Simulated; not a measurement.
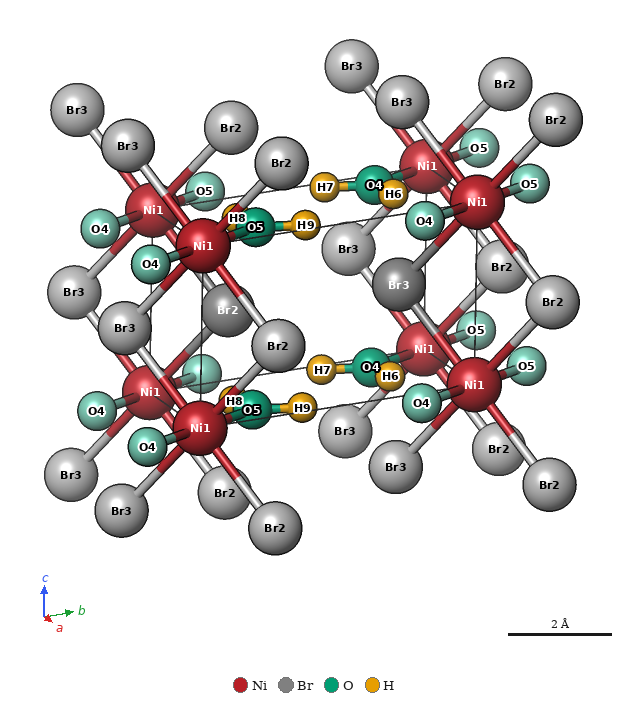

The input geometry (ball-and-stick view of the cell of the calculation, seen slightly off an axis; neighbours outside the cell are drawn fainter; atoms are numbered from 1 in the order of the input).

# NiH$_{4}$Br$_{2}$O$_{2}$: single-point calculation

System: NiH$_{4}$Br$_{2}$O$_{2}$ (9 atoms in the cell).
Method: DFT, PBE, plane waves, PAW, no spin polarisation.

The structure is a generated one, with these elements put on the sites of a known structure type; it need not be a known phase. Figures and captions count atoms from 1; the log counts them from 0 in places.

**The input**
```yaml
crystal:
  lattice:
    - [3.717631, 4.291049, 0.0]
    - [3.717631, -4.291049, 0.0]
    - [0.54518, 0.0, -3.613368]
  atoms:
    - { symbol: Ni, position: [0.0, 0.0, 0.0] }
    - { symbol: Br, position: [0.23723, 0.23723, 0.4412] }
    - { symbol: Br, position: [0.76277, 0.76277, 0.5588] }
    - { symbol: O, position: [0.2342, 0.7658, 0.0] }
    - { symbol: O, position: [0.7658, 0.2342, 0.0] }
    - { symbol: H, position: [0.40955, 0.80195, 0.977] }
    - { symbol: H, position: [0.19805, 0.59045, 0.023] }
    - { symbol: H, position: [0.59045, 0.19805, 0.023] }
    - { symbol: H, position: [0.80195, 0.40955, 0.977] }
  symmetry: { tolerance: 0.0003 }
kpoints:
  mp_grid: { grid: [3, 3, 5], shift: [0, 0, 0] }
magnetization:
  spin_polarized: false
scf:
  occupations: { method: fermi_dirac }
hamiltonian:
  pseudopotentials: { kind: paw }
  xc: pbe
basis:
  ecutwfc: 420
output:
  forces: true
  stress: true
  eigenvalues: true
  write_density: true
  write_potential: true
  elf: true
  volumetric_format: npy
accuracy: medium
```

Machine: 1 thread of an Arm (aarch64) CPU, shared host.

Run as:
```bash
dft run input.yaml --threads 1 --pin off --max-ram 2560MiB --backend cpu --events-out ev --progress --plain --runs-dir out
```

**Output**
```
Engine: dft, aarch64-unknown-linux-gnu
Pseudopotentials: kind: paw
Pseudopotential: Ni, paw, valence charge 18, recommended cutoff 420 eV (normal), Ni.paw
Pseudopotential: Br, paw, valence charge 7, recommended cutoff 420 eV (normal), Br.paw
Pseudopotential: O, paw, valence charge 6, recommended cutoff 420 eV (normal), O.paw
Pseudopotential: H, paw, valence charge 1, recommended cutoff 420 eV (normal), H.paw
Functional definition: PBE
  parameter kappa = 0.804
  parameter beta = 0.06672455060314922
  exchange = pbe_x(kappa = kappa, mu = beta*pi^2/3)
  correlation = pbe_c(beta = beta)
Crystal: 9 atoms, lattice volume = 115.285 Å³
Basis set: ecut = 420 eV, 2263 PW (Γ), exchange–correlation on 80×80×50 points (8 copies of the dense FFT grid, shifted against one another)
Bands: 33, of which v1, the nominal top of the filled ones, is band 24 counted from 1 (23 counted from 0)
Symmetry: 4 space group operations
Space group: C2/m (ITA 12), of the structure as read, at distance tolerance 1.5e-3 Å
k-points: 16 of 45
Non-local potential: Ni, projectors of the file, l = 0: 3, l = 1: 2, l = 2: 3, l = 3: 1
Non-local potential: Br, projectors of the file, l = 0: 2, l = 1: 2, l = 2: 2
Non-local potential: O, projectors of the file, l = 0: 2, l = 1: 2, l = 2: 1
Non-local potential: H, projectors of the file, l = 0: 2, l = 1: 1
PAW form: soft (Blöchl's): semilocal exchange-correlation on the pseudo side does not see the compensation charge
PAW one-centre angular grid: Ni, 590 points (default); XC on 64 Gauss nodes
PAW one-centre angular grid: Br, 110 points (default); XC on 64 Gauss nodes
PAW one-centre angular grid: O, 110 points (default); XC on 64 Gauss nodes
PAW one-centre angular grid: H, 110 points (default); XC on 64 Gauss nodes
Initial density: superposition of atomic densities (neutral atoms: chi_scale 0, normalization atom), corrected by the library's trained network
Initial wavefunctions: pseudopotential atomic-orbital guess
Functional: x = pbe(κ = 0.804, μ = 0.2195149727645171), c = pbe(β = 0.06672455060314922)
SCF iter   1: F=—  HF=-12605.447720 eV  |F-HF|=—  |Δ(HF+E_count)|=         —  Δρ=2.88e-3  dr2=4.12e-3  ethr=1.77e-3  ⟨swp⟩=6.0  Hψ=2500  notcnv=0  defer=12
preconditioner: auto → LDOS  [metal: Δε(μ)=0.028 eV  Ē_g=12.959 eV  σ=0.100 eV  W_gap=0.07  n_scr=32 (ndim 8)  ℏωp=21.9 eV  f_vac=0.051  D(μ)=5.87/eV (n_scr^D=60)  β→1.0]
SCF iter   2: F=—  HF=-12605.448333 eV  |F-HF|=—  |Δ(HF+E_count)|=   6.13e-4  Δρ=5.30e-3  dr2=7.17e-3  ethr=8.58e-6  ⟨swp⟩=2.5  Hψ=1145  notcnv=0  defer=26
SCF iter   3: F=—  HF=-12605.446953 eV  |F-HF|=—  |Δ(HF+E_count)|=   1.38e-3  Δρ=2.65e-3  dr2=1.47e-3  ethr=8.58e-6  ⟨swp⟩=2.2  Hψ=731  notcnv=0  defer=26
SCF iter   4: F=—  HF=-12605.446631 eV  |F-HF|=—  |Δ(HF+E_count)|=   3.23e-4  Δρ=3.83e-4  dr2=1.08e-4  ethr=3.06e-6  ⟨swp⟩=1.0  Hψ=485  notcnv=0  defer=26
SCF iter   5: F=—  HF=-12605.446617 eV  |F-HF|=—  |Δ(HF+E_count)|=   1.35e-5  Δρ=3.70e-4  dr2=1.10e-4  ethr=2.24e-7  ⟨swp⟩=2.0  Hψ=802  notcnv=0  defer=26
SCF iter   6: F=—  HF=-12605.446614 eV  |F-HF|=—  |Δ(HF+E_count)|=   3.17e-6  Δρ=2.97e-4  dr2=8.07e-5  ethr=2.24e-7  ⟨swp⟩=1.0  Hψ=485  notcnv=0  defer=26
SCF iter   7: F=—  HF=-12605.446588 eV  |F-HF|=—  |Δ(HF+E_count)|=   2.63e-5  Δρ=2.57e-4  dr2=5.33e-5  ethr=1.68e-7  ⟨swp⟩=1.0  Hψ=485  notcnv=0  defer=26
SCF iter   8: F=—  HF=-12605.446584 eV  |F-HF|=—  |Δ(HF+E_count)|=   3.76e-6  Δρ=1.11e-4  dr2=1.19e-5  ethr=1.11e-7  ⟨swp⟩=1.0  Hψ=485  notcnv=0  defer=26
SCF iter   9: F=—  HF=-12605.446584 eV  |F-HF|=—  |Δ(HF+E_count)|=   4.09e-7  Δρ=3.92e-5  dr2=1.81e-6  ethr=2.47e-8  ⟨swp⟩=2.0  Hψ=521  notcnv=0  defer=26
SCF iter  10: F=—  HF=-12605.446584 eV  |F-HF|=—  |Δ(HF+E_count)|=   2.08e-8  Δρ=1.74e-5  dr2=3.52e-7  ethr=3.77e-9  ⟨swp⟩=1.2  Hψ=495  notcnv=0  defer=26
SCF iter  11: F=-12605.446584 eV  HF=-12605.446584 eV  |F-HF|=1.23e-9  |Δ(HF+E_count)|=   4.02e-8  Δρ=3.34e-6  dr2=1.01e-8  ethr=2.08e-10  ⟨swp⟩=14.1  Hψ=4399  notcnv=0
SCF 1 converged in 11 iterations: F = -12605.446584 eV  dr2 = 1.01e-8
  greatest PAW one-centre occupation: 1.001 electrons in one spin orbital (limit 2), on the Ni atom at site 0 (counted from 0), in its partial waves of l = 1
```

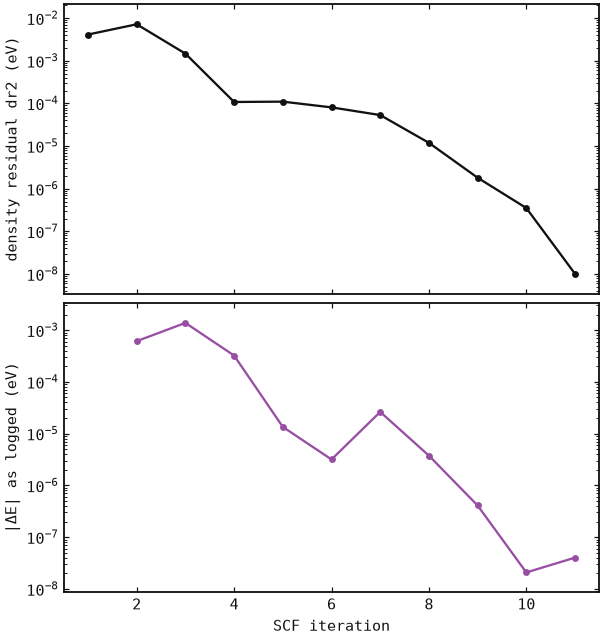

Convergence of the self-consistent field: density residual dr2 and size of the energy change against the SCF iteration. The residual falls almost steadily, with no more than small rises.

```
SCF converged after 11 iterations
Free energy (F): -12605.446584 eV
Harris-Foulkes:  -12605.446584 eV  (|F-HF|=1.23e-9)
Internal energy: -12605.265325 eV  (E = F + TS)
E sigma→0 (E₀):  -12605.355954 eV
Entropy (-TS):   -0.181259 eV (-20.140 meV/atom)
Fermi energy:    4.326350 eV
--- Per-component energies (eV) ---
  E_band       = -651.325063
  E_kinetic    = 951.468469
  E_local      = -7626.082112  (includes V_loc(G=0)·N_el)
  E_nonlocal   = 888.800015
  E_hartree    = 3156.504065
  E_xc         = -792.186250
  E_vxc        = -544.463368  (∫ρ·V_xc dr)
  E_paw        = -6448.557587  (= ΣΔE_a)
  E_vpaw       = -634.057380  (= ΣTr[D̂ρ^β])
  E_aug_tail   = 0.000754  (compensation charges beyond the density's cutoff)
  E_ewald      = -2735.212679
  E_smearing   = -0.181259  (= −TS)
  E_closure    = 0.000000  (closes the sum)
  Σ components = -12605.446584   (vs F -12605.446584, Δ=0.00e0)
--- Forces (eV/Å), atoms counted from 1 ---
  atom   1  Ni     0.00000000     0.00000000    -0.00000000
  atom   2  Br     0.05027860    -0.00000000     0.10989967
  atom   3  Br    -0.05027860     0.00000000    -0.10989967
  atom   4  O     -0.00000000     0.17821147    -0.00000000
  atom   5  O      0.00000000    -0.17821147     0.00000000
  atom   6  H     -0.05930889    -0.13185250     0.16015335
  atom   7  H      0.05930889    -0.13185250    -0.16015335
  atom   8  H      0.05930889     0.13185250    -0.16015335
  atom   9  H     -0.05930889     0.13185250     0.16015335
  max |Σ_I F_I| component: 2.78e-17 eV/Å
--- Stress (GPa, compression-positive) ---
        3.485590      -0.000000       1.183275
       -0.000000       1.847620      -0.000000
        1.183274      -0.000000       0.930525
  P = ⅓ Tr σ = 2.0879 GPa (20.879 kbar)
--- Band table (eV; the first three rows and the last of 16) ---
  k-point 0: bands = ["-98.7217", "-59.2385", "-59.1327", "-59.0367", "-17.2140", "-17.0780", "-10.8430", "-10.4884", "-5.3796", "-4.7005", "-3.3851", "-2.6345", "-0.0834", "0.6242", "0.6752", "0.9952", "1.6708", "2.2284", "2.3396", "2.4555", "2.8214", "3.1658", "3.3414", "4.4187", "4.6804", "6.9347", "9.3374", "9.6656", "9.8269", "11.4867", "12.1925", "13.2166", "14.1652"]
  k-point 1: bands = ["-98.7217", "-59.2384", "-59.1329", "-59.0369", "-17.1959", "-17.0677", "-10.7452", "-10.4081", "-5.3218", "-4.6788", "-3.2676", "-2.5512", "0.0411", "0.1972", "0.4604", "0.6224", "1.2680", "1.6663", "2.0709", "2.1292", "3.1060", "3.1550", "3.4320", "4.1945", "4.3926", "8.1196", "10.2325", "10.4490", "11.0982", "11.3900", "11.4442", "12.0020", "13.4808"]
  k-point 2: bands = ["-98.7217", "-59.2384", "-59.1331", "-59.0371", "-17.1666", "-17.0510", "-10.5744", "-10.2722", "-5.2253", "-4.6378", "-3.0771", "-2.4032", "-0.7611", "0.0538", "0.1265", "0.2414", "0.7456", "1.3962", "1.6887", "1.9634", "2.9605", "3.1496", "3.6001", "3.9160", "4.5063", "9.6229", "10.3703", "10.5585", "11.1534", "11.6714", "12.0786", "12.4990", "12.6618"]
  k-point 15: bands = ["-98.7217", "-59.2384", "-59.1331", "-59.0371", "-17.1342", "-17.0802", "-10.5369", "-10.3112", "-5.2492", "-4.6620", "-3.3052", "-2.3775", "-0.4743", "-0.3395", "-0.2959", "0.3409", "1.3856", "1.4419", "2.0754", "2.3948", "2.9607", "3.1500", "3.3439", "4.3627", "4.4924", "8.3414", "8.5713", "10.5175", "11.0017", "11.7437", "12.4310", "13.0311", "13.8098"]
```

**File rho_z.tsv**
```
# z_ang	rho[e/angstrom^3]
# format = dft-planar-average/11
# lattice	3.717631000	4.291049000	0.000000000
# lattice	3.717631000	-4.291049000	0.000000000
# lattice	0.545180000	0.000000000	-3.613368000
# sites	9
# site	28	0.000000000	0.000000000	0.000000000
# site	35	2.004400620	0.000000000	-1.594217962
# site	35	5.976041380	0.000000000	-2.019150038
# site	8	3.717631000	-2.281121648	0.000000000
# site	8	3.717631000	2.281121648	0.000000000
# site	1	5.036550817	-1.683807628	-3.530260536
# site	1	2.943891183	-1.683807628	-0.083107464
# site	1	2.943891183	1.683807628	-0.083107464
# site	1	5.036550817	1.683807628	-3.530260536
0.000000	1.281054e0
0.146171	1.136624e0
0.292341	8.126914e-1
0.438512	5.040899e-1
0.584682	3.095018e-1
0.730853	2.191509e-1
0.877023	1.911563e-1
1.023194	1.942627e-1
1.169365	2.095642e-1
1.315535	2.278712e-1
1.461706	2.441776e-1
1.607876	2.551008e-1
1.754047	2.597858e-1
1.900218	2.597858e-1
2.046388	2.551008e-1
2.192559	2.441776e-1
2.338729	2.278712e-1
2.484900	2.095642e-1
2.631070	1.942627e-1
2.777241	1.911563e-1
2.923412	2.191509e-1
3.069582	3.095018e-1
3.215753	5.040899e-1
3.361923	8.126914e-1
3.508094	1.136624e0
```

**File v_z.tsv**
```
# z_ang	v_es[eV]	v_tot[eV]
# format = dft-planar-average/11
# xc	pbe
# density_cutoff_ev	1680
# datasets	Ni=:simpson_from_first_knot:soft	Br=:simpson_from_first_knot:soft	O=:simpson_from_first_knot:soft	H=:simpson_from_first_knot:soft
# lattice	3.717631000	4.291049000	0.000000000
# lattice	3.717631000	-4.291049000	0.000000000
# lattice	0.545180000	0.000000000	-3.613368000
# sites	9
# site	28	0.000000000	0.000000000	0.000000000
# site	35	2.004400620	0.000000000	-1.594217962
# site	35	5.976041380	0.000000000	-2.019150038
# site	8	3.717631000	-2.281121648	0.000000000
# site	8	3.717631000	2.281121648	0.000000000
# site	1	5.036550817	-1.683807628	-3.530260536
# site	1	2.943891183	-1.683807628	-0.083107464
# site	1	2.943891183	1.683807628	-0.083107464
# site	1	5.036550817	1.683807628	-3.530260536
0.000000	-3.900456e0	-1.419296e1
0.146171	-3.040062e0	-1.322565e1
0.292341	-8.802553e-1	-1.076004e1
0.438512	1.609741e0	-7.764380e0
0.584682	3.890645e0	-4.951710e0
0.730853	5.382889e0	-3.030289e0
0.877023	5.635688e0	-2.530358e0
1.023194	5.070154e0	-3.036994e0
1.169365	4.054336e0	-4.210687e0
1.315535	2.751637e0	-5.780125e0
1.461706	1.381507e0	-7.448443e0
1.607876	2.706890e-1	-8.769775e0
1.754047	-3.348356e-1	-9.555595e0
1.900218	-3.348356e-1	-9.555595e0
2.046388	2.706890e-1	-8.769775e0
2.192559	1.381507e0	-7.448443e0
2.338729	2.751637e0	-5.780125e0
2.484900	4.054336e0	-4.210687e0
2.631070	5.070154e0	-3.036994e0
2.777241	5.635688e0	-2.530358e0
2.923412	5.382889e0	-3.030289e0
3.069582	3.890645e0	-4.951710e0
3.215753	1.609741e0	-7.764380e0
3.361923	-8.802553e-1	-1.076004e1
3.508094	-3.040062e0	-1.322565e1
```

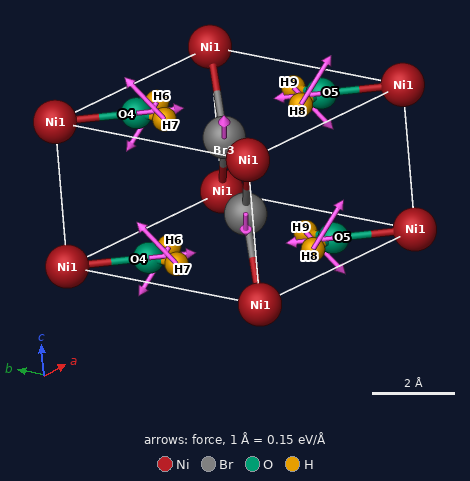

Forces on the atoms as pink arrows (ball-and-stick view of the cell of the calculation, seen at an oblique angle; atoms are numbered from 1 in the order of the input). The largest act on all 4 H atoms (0.22 eV/Å); O4, O5 (0.18 eV/Å); Br2, Br3 (0.12 eV/Å). The geometry is not a stationary point of this energy.

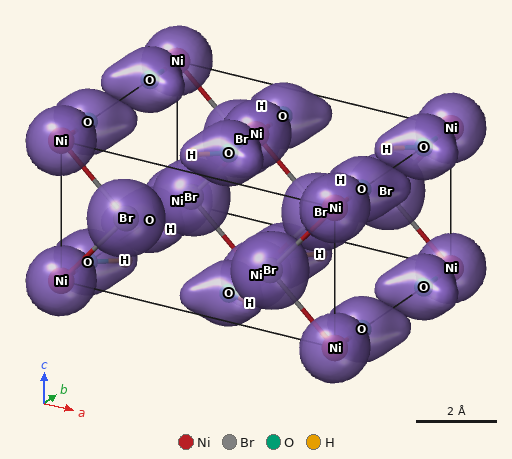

Isosurface of the valence charge density (pseudo) at 0.6 e/Å³ (purple), seen slightly off an axis. Sticks mark near contacts. The outline is the cell set on symmetry axes. At this value the density breaks into separate islands; it holds about 70 % of the electrons treated as valence (semicore included). It is pinched off along the Ni–O (2.01 Å), Ni–Br (2.49 Å) and Ni–Br (2.56 Å) contacts. On the grid the lowest density along these lines, outside the cores, is 2.1 e/Å³ (O–H, 0.98 Å), 0.5 e/Å³ (Ni–O, 2.01 Å), 0.38 e/Å³ (Ni–Br, 2.49 Å) and 0.33 e/Å³ (Ni–Br, 2.56 Å). The plotted fields are those of the smooth pseudo-waves, so they aren't physical inside the PAW spheres.

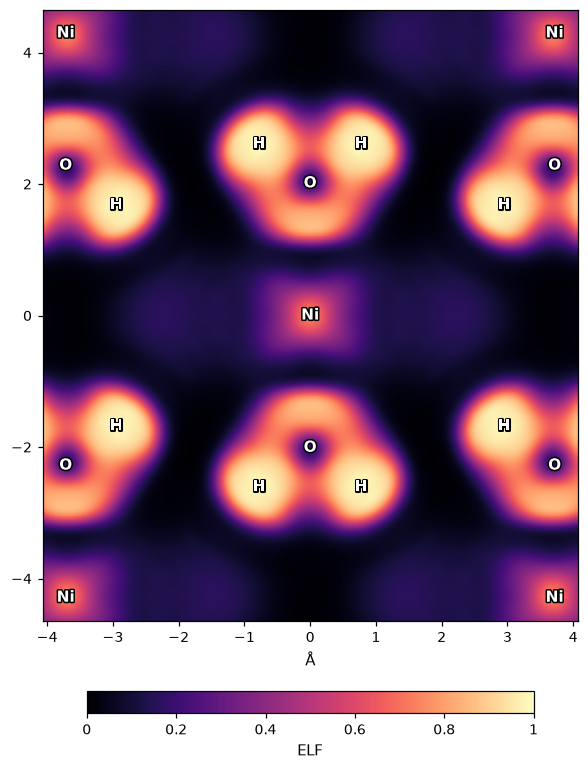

Electron localisation function on the (001) plane of the conventional cell. The plane passes through Ni, O and H nuclei. Ni–O (2.01 Å): the ELF is about 0.15 at the midpoint; a polar contact without a shared pair, in a metal. The strong features right at Ni lie inside the PAW spheres (semicore, d or f shells) and say nothing about bonding.

**Results in brief**

| quantity | value |
| --- | --- |
| outcome | converged |
| space group (tolerance 0.01 Å) | C2/m (12) |
| electrons treated | 48 |
| free energy | −12605.4466 eV |
| Fermi energy | 4.326 eV |
| pressure | 2.09 GPa |
| largest force (length of the vector) | 0.216 eV/Å |
| wall time | 6.7 s |
| peak memory | 0.38 GiB |

Settings noted for this run: accuracy set to medium. The run has no spin polarisation, so a magnetic state may lie lower.
